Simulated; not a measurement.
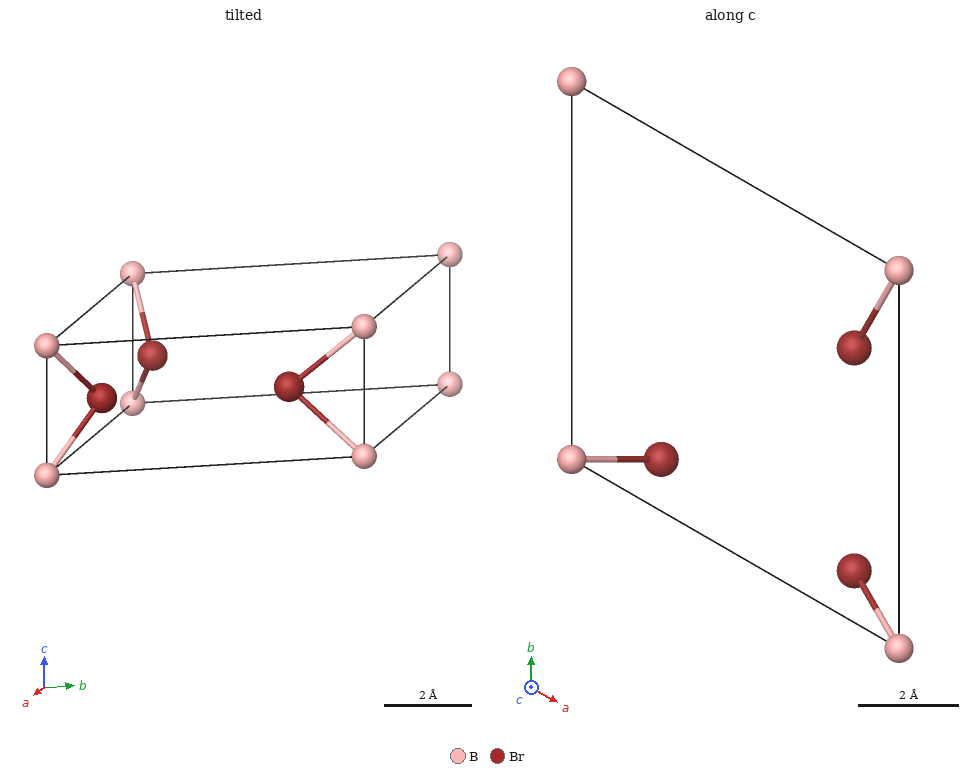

The figure gives a ball-and-stick picture of the atoms, viewed slightly off an axis and along the c axis. The frame is the conventional unit cell; atoms at its boundary are shown with their periodic copies. Cell: a = 7.60 Å, b = 7.60 Å, c = 3.08 Å, α = 90.00°, β = 90.00°, γ = 120.00°.

Its origin is a random cell made by a generator, so it need not be a real form of the compound. Earlier steps of the study, as a rule a relaxation of our own, may have changed the cell and positions, so they can lie some per cent off the listed ones. The program was used for an electronic-structure calculation on it.

Characterise what is shown.

Answer. The stoichiometry is BBr3. The symmetry is that of P-6m2 (No. 187), on a primitive hexagonal lattice. One cell contains 1 B, 3 Br, 4 atoms in all. Each B atom is coordinated by six Br in a trigonal prismatic arrangement at about 2.4 Å. About every Br there are two B in a bent arrangement at about 2.4 Å. The bonds build BBr3 chains along [001].

Level of theory and settings: DFT PBE, scalar-relativistic, plane waves, PAW, 420 eV cutoff, a 6×6×16 k-point grid, Gaussian smearing of 0.1 eV, no spin polarisation.

Metal or not?

Answer. No gap: in this calculation bands cross the Fermi level.

What charge does Bader's analysis assign to each element?

Answer. B +0.76 e; Br -0.25 e.

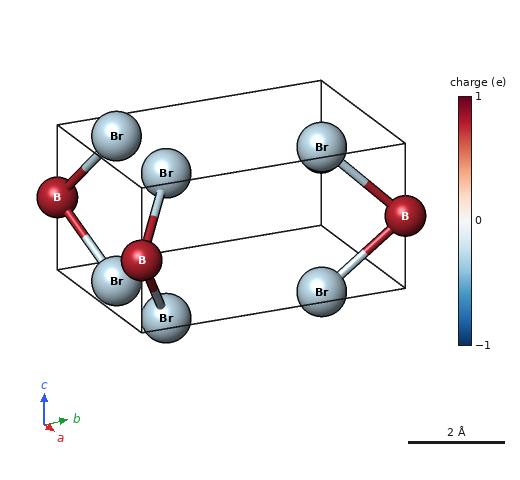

The atoms coloured by those charges. The run's cell of 4 atoms is drawn, so axes and origin can differ from the first picture.

Are forces and stress small enough to call this relaxed?

Answer. Yes. The largest force is 0.01 eV/Å. The pressure is 0.0 GPa, close to zero.

Cost: the PBE single point behind this (4 atoms in its input) took 56 s of wall time on one thread of Intel Xeon Platinum 8488C (Sapphire Rapids), with a peak memory of 0.58 GiB. Command: `dft run input.yaml --threads 1 --pin off --max-ram 2560MiB --backend cpu --events-out ev --progress --plain --runs-dir out`. The host was shared with other jobs. The program was a development build.
